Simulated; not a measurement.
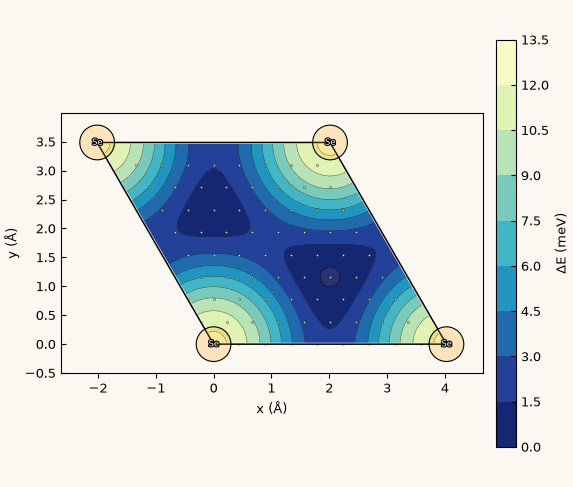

Energy landscape of H on a two-dimensional sheet of InSe of the M2X2 type (4 atoms of substrate and one adsorbate in a 1 × 1 cell). H is moved over the surface cell at a fixed height above a rigid substrate; the origin of the map has the adsorbate above Se3; the height is held at 3.00 Å. Places are given modulo a cell vector. The map is drawn in real space over the plane of the surface. The grid has 9 × 9 points; 19 points were computed and 62 follow by symmetry. All energies are given in meV relative to the lowest grid point. With one adsorbate in each 1 × 1 cell, its nearest image is 4.0 Å away, so neighbouring adsorbates interact. At a fixed height the lowest place need not be the adsorption site. Theory: DFT PBE+D3(BJ), scalar-relativistic, plane waves, PAW. Settings: cutoff 420 eV, k-mesh 9×9×1, gaussian smearing 0.05 eV, spin-polarised.

In the figure: filled contours, dots at the grid points, labelled circles for the atoms of the top layer and small ones for the second layer, the outline of one cell of the plane. Between grid points the surface is interpolated. 

Describe this landscape.

The lowest grid point is at a threefold hollow over a second-layer In atom, (6/9, 3/9) of the cell vectors. A higher local minimum lies near a threefold hollow, (3/9, 6/9) of the cell vectors (0.6 meV above the lowest at that grid point). The highest grid point, the top site over a surface Se atom, (0/9, 0/9) of the cell vectors, lies 12.3 meV above the lowest. On the interpolated surface the easiest way out of the lowest well to the well at a threefold hollow, (3/9, 6/9) of the cell vectors passes a barrier of about 1.8 meV. At the lowest point the adsorbate has 3 Se at 3.80 Å as nearest neighbours, at the highest 1 Se at 3.00 Å.

Grid values (meV):

```
second ↓, first →   0/9   1/9  2/9  3/9  4/9  5/9  6/9  7/9   8/9
              8/9  11.2   9.2  5.9  2.8  1.6  2.8  5.9  9.2  11.2
              7/9   8.3   5.9  3.1  1.2  1.2  3.1  5.9  8.3   9.2
              6/9   4.6   2.8  1.2  0.6  1.2  2.8  4.6  5.9   5.9
              5/9   2.1   1.6  1.2  1.2  1.6  2.1  2.6  2.9   2.6
              4/9   2.1   2.8  3.1  2.8  2.1  1.3  0.8  0.8   1.3
              3/9   4.6   5.9  5.9  4.6  2.6  0.8  0.0  0.8   2.6
              2/9   8.3   9.2  8.3  5.9  2.9  0.8  0.8  2.9   5.9
              1/9  11.2  11.2  9.2  5.9  2.6  1.3  2.6  5.9   9.2
              0/9  12.3  11.2  8.3  4.6  2.1  2.1  4.6  8.3  11.2
```

The whole map (19 points run) took 25 min on 1 thread of Intel(R) Xeon(R) Platinum 8488C (Sapphire Rapids), with other jobs on the host.

PAW datasets: the set soft_1.
